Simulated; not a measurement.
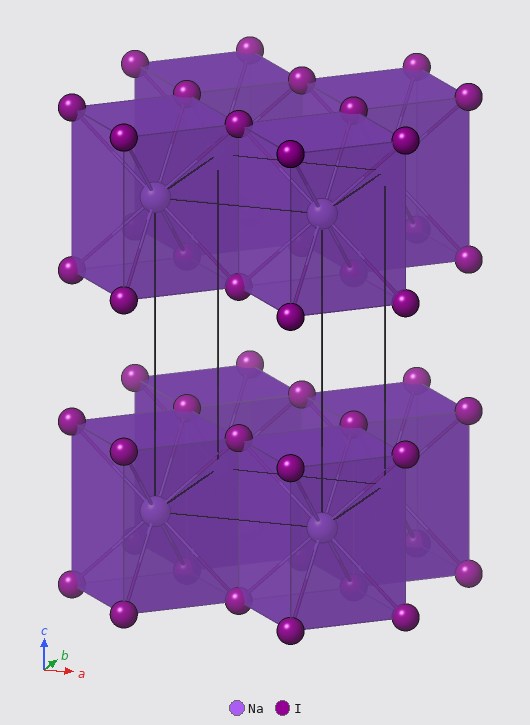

A polyhedral rendering, viewed slightly off an axis. The conventional unit cell is drawn as a box. Some atoms of the next cells are drawn as well. Cell: a = 4.77 Å, b = 4.77 Å, c = 8.70 Å, α = 90.00°, β = 90.00°, γ = 90.00°.

Its origin is a structure type filled with these elements by a generator (whether the compound takes this form wasn't checked). Earlier steps of the study may have refined or changed the cell and positions. An electronic-structure calculation with the program was run on it.

Question: What structure is drawn here?

Answer: The formula is NaI4. The structure has P4/mmm (No. 123) symmetry and a primitive tetragonal lattice. The cell comprises 1 formula unit: 1 Na, 4 I. The polyhedra are NaI8 cubes; they share edges. Na is surrounded by eight I in a distorted cubic arrangement at about 3.3 Å. Each I atom has two Na in a bent arrangement at about 3.3 Å around it. The contacts within bonding distance build NaI4 layers parallel to (001).

Computational set-up: unnamed code, DFT PBE+D3(BJ), scalar-relativistic, plane waves, PAW, a basis cut at 420 eV, k-grid 8×8×6, Gaussian smearing of 0.1 eV, no spin polarisation.

Question: What is the band gap, if any?

Answer: No gap: in this calculation bands cross the Fermi level.

Question: Give the Bader charge of each element.

Answer: Na +0.85 e; I -0.21 e.

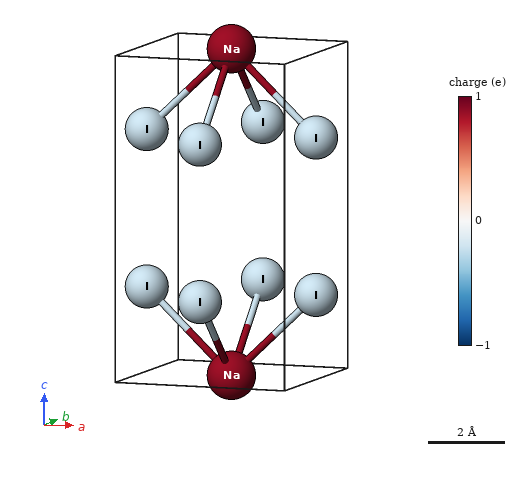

The atoms coloured by those charges. The run's cell of 5 atoms is drawn, so axes and origin can differ from the first picture.

Question: Do the forces and the stress vanish for this geometry?

Answer: Yes. All forces vanish to within 0.01 eV/Å. The pressure is 0.0 GPa, close to zero.

The PBE+D3(BJ) single point behind this (5 atoms in its input) took 3.6 min of wall time on one thread of Arm Neoverse N1, with a peak memory of 0.97 GiB. The command was `dft run input.yaml --threads 1 --pin off --max-ram 2048MiB --backend cpu --events-out ev --progress --plain --runs-dir out`. The host was shared, and the program was a development build.
